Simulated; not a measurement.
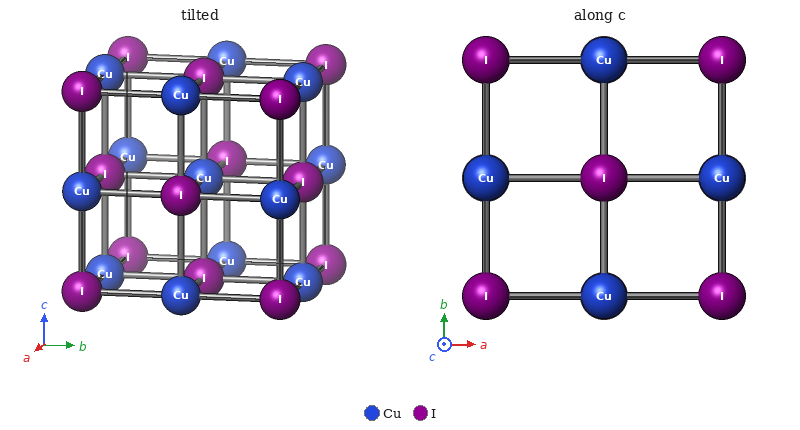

Shown here is a ball-and-stick view of the crystal, taken slightly off an axis and along the c axis. The frame is the conventional unit cell; atoms at its boundary are shown with their periodic copies. Cell: a = 5.74 Å, b = 5.74 Å, c = 5.74 Å, α = 90.00°, β = 90.00°, γ = 90.00°.

Origin of the cell: a structure type filled with these elements by a generator (whether the compound takes this form wasn't checked). Earlier steps of the study may have refined or changed the cell and positions. A calculation with the program used it as input.

### Explain the picture.

The structure is one of CuI. The structure has Fm-3m (No. 225) symmetry and a face-centred cubic lattice. In terms of structure types, this is rock salt (NaCl type). The cell comprises 4 formula units: 4 Cu, 4 I. Cu bonds to six I in an octahedral arrangement at about 2.9 Å. Each I atom has six Cu in an octahedral arrangement at about 2.9 Å around it. The bonds build a three-dimensional framework.

The calculation used DFT PBE, scalar-relativistic, plane waves, PAW, with wavefunction cutoff 420 eV, k-points about 0.11 Å⁻¹ apart, Gaussian smearing of 0.1 eV, no spin polarisation.

### Metal or not?

No gap: in this calculation bands cross the Fermi level.

### Give the Bader charge of each element.

Cu +0.37 e; I -0.37 e.

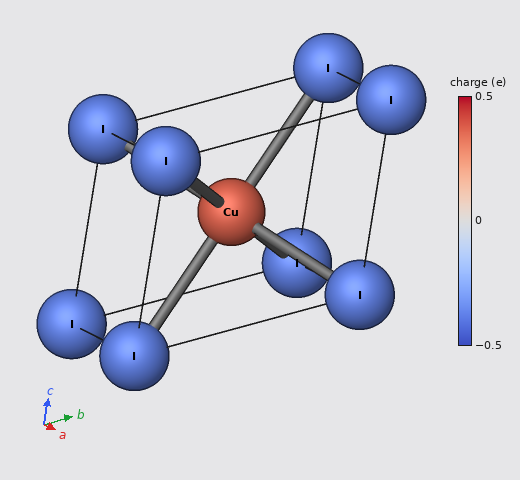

The atoms coloured by those charges. The run's cell of 2 atoms is drawn in a reduced setting, so axes and origin can differ from the first picture.

### Does the calculation find this structure at rest?

Yes. All forces vanish to within 0.01 eV/Å. The pressure is 0.0 GPa, close to zero.

The PBE single point behind this (2 atoms in its input) needed 77 s of wall time on one thread of Arm Neoverse V2, with a peak memory of 0.95 GiB. The command was `dft run input.yaml --threads 1 --pin off --max-ram 2048MiB --backend cpu --events-out ev --progress --plain --runs-dir out`. The host was shared with other jobs. The program was a development build.
